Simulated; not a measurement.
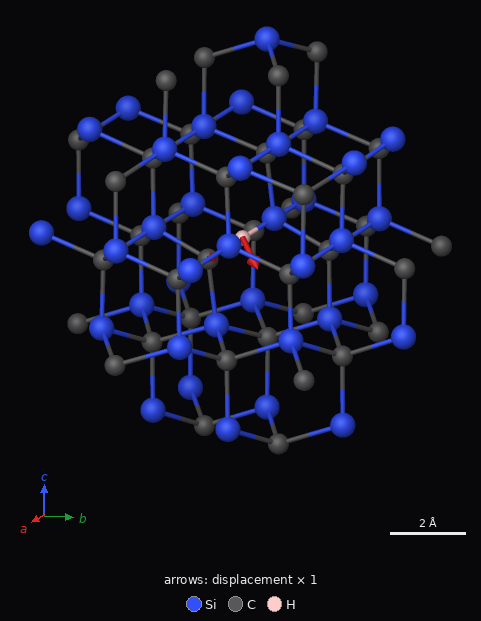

A relaxation of a defect cell of composition Si₄₈C₄₈H (cell charge +1). The starting structure is drawn; red arrows show the displacements, at their true length.

A ball-and-stick model of the atoms within 5.8 Å of the atom that moves most (axes of the cell of the calculation (origin shifted)), seen slightly off an axis.

These are results of DFT, PBEsol, PAW, plane waves, not measurements. Settings: plane-wave cutoff 420 eV; k-point mesh 1 × 1 × 1; no spin polarisation; atoms relaxed in a fixed cell; force threshold 0.03 eV/Å; at most 80 steps.

What happened in the run?

Over 14 geometry steps the energy falls by 4.696 eV per cell of the calculation. The largest force component goes from 11 to 0.012 eV/Å. The H atom moves most: 1.16 Å along [1 1 −1]. Largest moves by element: H 1.16 Å, C 0.31 Å, Si 0.17 Å. The cell doesn't change. Some distances before and after: H–Si 1.171 → 1.874 Å, C–Si 2.417 → 1.989 Å, C–Si 1.768 → 1.990 Å, C–Si 1.845 → 1.972 Å. New near contacts form: C–Si (2.42 → 1.99 Å). Near contacts open: H–Si (1.17 → 1.87 Å). Bond angles that change, for instance: Si–C–H 103.5° → 172.3°, Si–C–H 101.8° → 76.4°, Si–C–H 99.2° → 78.4°.

Limits of the set-up: the cell is charged, on a uniform background, and energies carry no finite-size correction.

Time and hardware: the PBEsol relaxation behind this (97 atoms in its input) needed 13 s on one NVIDIA GB300 GPU, with 8 threads of Arm Neoverse V2. The host was shared with other jobs. The program was a development build.
